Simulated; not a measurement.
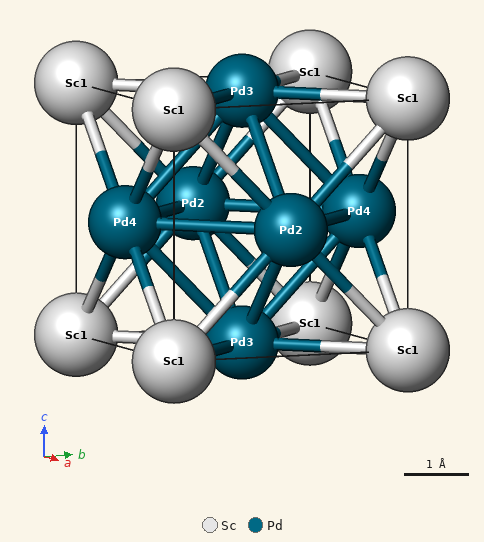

**Figure 1.** The input geometry of the first run (ball-and-stick view of the cell of the calculation, seen slightly off an axis; atoms are numbered from 1 in the order of the input). An atom can appear more than once, as a periodic image. Near neighbours in the periodic cell (some may lie outside the picture): Sc has 12 Pd at 2.81 Å; Pd has 8 Pd at 2.81 Å and 4 Sc at 2.81 Å.

# What a change does: single-point calculation on ScPd3

System: ScPd3 (Pm-3m, 4 atoms in the cell).
Method of the first run: DFT r2SCAN, scalar-relativistic, plane waves, PAW, no spin polarisation.

Text and figures count atoms from 1; the logs count them from 0 in places.

### Input, the first run
```yaml
crystal:
  lattice:
    - [3.9690020693, 0.0, 0.0]
    - [0.0, 3.9690020693, 0.0]
    - [0.0, 0.0, 3.9690020693]
  atoms:
    - { symbol: Sc, position: [0.0, 0.0, 0.0] }
    - { symbol: Pd, position: [0.0, 0.5, 0.5] }
    - { symbol: Pd, position: [0.5, 0.5, 0.0] }
    - { symbol: Pd, position: [0.5, 0.0, 0.5] }
basis:
  ecutwfc: 500
  ecutrho_ratio: 4
kpoints:
  mp_grid: { grid: [8, 8, 8] }
hamiltonian:
  xc: r2scan
scf:
  occupations: { method: gaussian, width: 0.05 }
output:
  forces: true
  stress: true
  eigenvalues: true
```

Command:
```bash
dft run input.yaml --threads 4 --pin off --max-ram 9216MiB --backend cpu --events-out ev --progress --plain --runs-dir out
```

Hardware: 4 threads of Arm Neoverse V2, 24 GiB of memory available, shared host.

### Output, shortened to warnings, some set-up lines, iterations and results (the first run)
```
Basis set: ecut = 500 eV, 1575 PW (Γ), exchange–correlation on 120×120×120 points (64 copies of the dense FFT grid, shifted against one another)
Symmetry: 48 space group operations
k-points: 35 of 512
Initial density: superposition of atomic densities (neutral atoms: chi_scale 0, normalization atom), corrected by the library's trained network
[...]
SCF iter   1: F=—  HF=-23101.340422 eV  |F-HF|=—  |Δ(HF+E_count)|=         —  Δρ=2.39e-2  dr2=4.88e-1  dr2_τ=4.49e-2  ethr=1.77e-3  ⟨swp⟩=5.6  Hψ=4774  notcnv=0
SCF iter   2: F=—  HF=-23101.339084 eV  |F-HF|=—  |Δ(HF+E_count)|=   1.34e-3  Δρ=8.78e-3  dr2=2.18e-2  dr2_τ=1.03e-2  ethr=7.51e-4  ⟨swp⟩=2.0  Hψ=1852  notcnv=0  defer=50
SCF iter   3: F=—  HF=-23101.339631 eV  |F-HF|=—  |Δ(HF+E_count)|=   5.46e-4  Δρ=4.18e-3  dr2=1.02e-2  dr2_τ=3.04e-4  ethr=3.35e-5  ⟨swp⟩=2.0  Hψ=2045  notcnv=0  defer=50
SCF iter   4: F=—  HF=-23101.338792 eV  |F-HF|=—  |Δ(HF+E_count)|=   8.38e-4  Δρ=1.08e-3  dr2=4.93e-4  dr2_τ=7.74e-5  ethr=1.58e-5  ⟨swp⟩=2.4  Hψ=1992  notcnv=0  defer=50
SCF iter   5: F=—  HF=-23101.338925 eV  |F-HF|=—  |Δ(HF+E_count)|=   1.32e-4  Δρ=3.22e-4  dr2=1.39e-4  dr2_τ=3.77e-6  ethr=7.59e-7  ⟨swp⟩=2.0  Hψ=2150  notcnv=0  defer=50
SCF iter   6: F=—  HF=-23101.338930 eV  |F-HF|=—  |Δ(HF+E_count)|=   5.62e-6  Δρ=1.36e-4  dr2=2.45e-5  dr2_τ=3.12e-7  ethr=2.14e-7  ⟨swp⟩=1.7  Hψ=1406  notcnv=0  defer=50
SCF iter   7: F=—  HF=-23101.338932 eV  |F-HF|=—  |Δ(HF+E_count)|=   1.64e-6  Δρ=3.76e-5  dr2=1.88e-6  dr2_τ=2.81e-8  ethr=3.76e-8  ⟨swp⟩=1.7  Hψ=1454  notcnv=0  defer=50
SCF iter   8: F=-23101.338932 eV  HF=-23101.338932 eV  |F-HF|=9.40e-9  |Δ(HF+E_count)|=   9.72e-8  Δρ=6.10e-6  dr2=2.21e-8  dr2_τ=4.99e-10  ethr=1.54e-10  ⟨swp⟩=7.3  Hψ=5543  …
SCF 1 converged in 8 iterations: F = -23101.338932 eV  dr2 = 2.21e-8
SCF converged after 8 iterations
Free energy (F): -23101.338932 eV
Harris-Foulkes:  -23101.338932 eV  (|F-HF|=9.40e-9)
Internal energy: -23101.336075 eV  (E = F + TS)
E sigma→0 (E₀):  -23101.337504 eV
Entropy (-TS):   -0.002857 eV (-0.714 meV/atom)
Fermi energy:    17.681794 eV
--- Per-component energies (eV) ---
  E_band       = -657.294383
  E_kinetic    = 1812.881060
  E_local      = -6434.652043  (includes V_loc(G=0)·N_el)
  E_nonlocal   = 730.262268
  E_hartree    = 2591.522123
  E_xc         = -584.722515
  E_vxc        = -845.883059  (∫ρ·V_xc dr)
  E_paw        = -12279.885608  (= ΣΔE_a)
  E_vpaw       = -1164.844785  (= ΣTr[D̂ρ^β])
  E_aug_tail   = 0.000327  (compensation charges beyond the density's cutoff)
  E_vtau       = 61.894293  (kinetic-family band-sum trace: ∫τ·v_τ [+ j·A + Jᵃ·Aᵃ] dr)
  E_ewald      = -8935.146934
  E_core_change = -1.594752  (= ΣΔE_core)
  E_smearing   = -0.002857  (= −TS)
  E_closure    = -0.000000  (closes the sum)
  Σ components = -23101.338932   (vs F -23101.338932, Δ=0.00e0)
--- Forces (eV/Å), atoms counted from 1 ---
  atom   1  Sc    -0.00000000     0.00000000    -0.00000000
  atom   2  Pd     0.00000000     0.00000000     0.00000000
  atom   3  Pd     0.00000000     0.00000000     0.00000000
  atom   4  Pd    -0.00000000    -0.00000000     0.00000000
  max |Σ_I F_I| component: 8.39e-29 eV/Å
--- Stress (GPa, compression-positive) ---
        0.460875      -0.000000       0.000000
        0.000000       0.460875       0.000000
        0.000000       0.000000       0.460875
  P = ⅓ Tr σ = 0.4609 GPa (4.609 kbar)
```

The input of the second run differs as follows (lines with − go, lines with + come):
```diff
+  hubbard: { sites: [{ species: Pd, l: d, u_eff: 5.0 }], double_counting: fll }
-  eigenvalues: true
```

What does this change do to the results?

The total energies belong to different models, so their difference says nothing on which is more stable or more accurate. The pressure goes from 0.46 to 4.06 GPa. The SCF takes 9 iterations against 8. The two runs start from different initial densities, which also moves the count.

### Output, shortened to warnings, some set-up lines, iterations and results (the second run)
```
Basis set: ecut = 500 eV, 1575 PW (Γ), exchange–correlation on 120×120×120 points (64 copies of the dense FFT grid, shifted against one another)
Symmetry: 48 space group operations
k-points: 35 of 512
Initial density: superposition of atomic densities (chi_scale 0.1, normalization cell, long waves kept (reshape's long-wave potential 0.00 eV rms))
[...]
SCF iter   1: F=—  HF=-23103.091581 eV  |F-HF|=—  |Δ(HF+E_count)|=         —  Δρ=2.11e-1  dr2=4.60e1  dr2_τ=1.07e0  ethr=3.10e-3  ⟨swp⟩=4.7  Hψ=4069  notcnv=0
SCF iter   2: F=—  HF=-23097.664545 eV  |F-HF|=—  |Δ(HF+E_count)|=    5.43e0  Δρ=5.56e-2  dr2=1.38e0  dr2_τ=1.19e0  ethr=3.10e-3  ⟨swp⟩=3.1  Hψ=3057  notcnv=0  defer=43
SCF iter   3: F=—  HF=-23098.053947 eV  |F-HF|=—  |Δ(HF+E_count)|=   3.89e-1  Δρ=2.79e-2  dr2=3.52e-1  dr2_τ=2.33e-2  ethr=2.13e-3  ⟨swp⟩=2.1  Hψ=1832  notcnv=0  defer=41
SCF iter   4: F=—  HF=-23098.119904 eV  |F-HF|=—  |Δ(HF+E_count)|=   6.60e-2  Δρ=7.54e-3  dr2=4.07e-2  dr2_τ=4.76e-3  ethr=5.42e-4  ⟨swp⟩=3.1  Hψ=2642  notcnv=0  defer=41
SCF iter   5: F=—  HF=-23098.121098 eV  |F-HF|=—  |Δ(HF+E_count)|=   1.19e-3  Δρ=3.27e-3  dr2=1.04e-2  dr2_τ=3.99e-4  ethr=6.26e-5  ⟨swp⟩=2.2  Hψ=2184  notcnv=0  defer=41
SCF iter   6: F=—  HF=-23098.121547 eV  |F-HF|=—  |Δ(HF+E_count)|=   4.49e-4  Δρ=1.07e-3  dr2=1.46e-3  dr2_τ=3.14e-5  ethr=1.59e-5  ⟨swp⟩=2.1  Hψ=1848  notcnv=0  defer=41
SCF iter   7: F=—  HF=-23098.121471 eV  |F-HF|=—  |Δ(HF+E_count)|=   7.55e-5  Δρ=2.00e-4  dr2=5.19e-5  dr2_τ=6.42e-7  ethr=2.25e-6  ⟨swp⟩=2.0  Hψ=1790  notcnv=0  defer=41
SCF iter   8: F=—  HF=-23098.121476 eV  |F-HF|=—  |Δ(HF+E_count)|=   4.85e-6  Δρ=2.34e-5  dr2=2.72e-7  dr2_τ=1.10e-8  ethr=7.99e-8  ⟨swp⟩=2.0  Hψ=1979  notcnv=0  defer=41
SCF iter   9: F=-23098.121477 eV  HF=-23098.121477 eV  |F-HF|=3.67e-8  |Δ(HF+E_count)|=   4.65e-7  Δρ=8.14e-6  dr2=7.11e-8  dr2_τ=1.39e-9  ethr=1.54e-10  ⟨swp⟩=9.1  Hψ=5429  …
SCF 1 converged in 9 iterations: F = -23098.121477 eV  dr2 = 7.11e-8
SCF converged after 9 iterations
Free energy (F): -23098.121477 eV
Harris-Foulkes:  -23098.121477 eV  (|F-HF|=3.67e-8)
Internal energy: -23098.118710 eV  (E = F + TS)
E sigma→0 (E₀):  -23098.120093 eV
Entropy (-TS):   -0.002767 eV (-0.692 meV/atom)
Fermi energy:    17.321151 eV
--- Per-component energies (eV) ---
  E_band       = -695.986662
  E_kinetic    = 1822.217030
  E_local      = -6471.810024  (includes V_loc(G=0)·N_el)
  E_nonlocal   = 733.608214
  E_hartree    = 2621.401193
  E_xc         = -585.645588
  E_vxc        = -846.871581  (∫ρ·V_xc dr)
  E_hubbard    = 2.686589  (on-site DFT+U / exact-exchange correction)
  E_vhub       = -66.833226  (the Hubbard potential's part of the band-sum identity)
  E_paw        = -12283.834767  (= ΣΔE_a)
  E_vpaw       = -1170.943392  (= ΣTr[D̂ρ^β])
  E_aug_tail   = 0.000328  (compensation charges beyond the density's cutoff)
  E_vtau       = 61.847079  (kinetic-family band-sum trace: ∫τ·v_τ [+ j·A + Jᵃ·Aᵃ] dr)
  E_ewald      = -8935.146934
  E_core_change = -1.594752  (= ΣΔE_core)
  E_smearing   = -0.002767  (= −TS)
  E_closure    = -0.000000  (closes the sum)
  Σ components = -23098.121477   (vs F -23098.121477, Δ=0.00e0)
--- Forces (eV/Å), atoms counted from 1 ---
  atom   1  Sc    -0.00000000     0.00000000     0.00000000
  atom   2  Pd     0.00000000     0.00000000    -0.00000000
  atom   3  Pd     0.00000000     0.00000000    -0.00000000
  atom   4  Pd     0.00000000    -0.00000000     0.00000000
  max |Σ_I F_I| component: 1.89e-28 eV/Å
--- Stress (GPa, compression-positive) ---
        4.061351      -0.000000       0.000000
       -0.000000       4.061351       0.000000
       -0.000000       0.000000       4.061351
  P = ⅓ Tr σ = 4.0614 GPa (40.614 kbar)
Occupation matrices written to [file]
```

### The two runs side by side

```tsv
quantity	the first run	the second run
outcome	converged	converged
free energy per atom (eV)	−5775.3347	−5774.5304
energy per atom, smearing taken to zero (eV)	−5775.3344	−5774.5300
gap on the mesh (eV)	0.00	–
pressure (GPa)	0.46	4.06
largest force (eV/Å)	0.000	0.000
SCF iterations	8	9
irreducible k-points	35	35
plane waves at Γ	1575	1575
wall time (shared host)	2.6 s	3.3 s
```

For the second run: These settings are looser than, or depart from, a standard set-up, so the numbers are not reference values for this system.
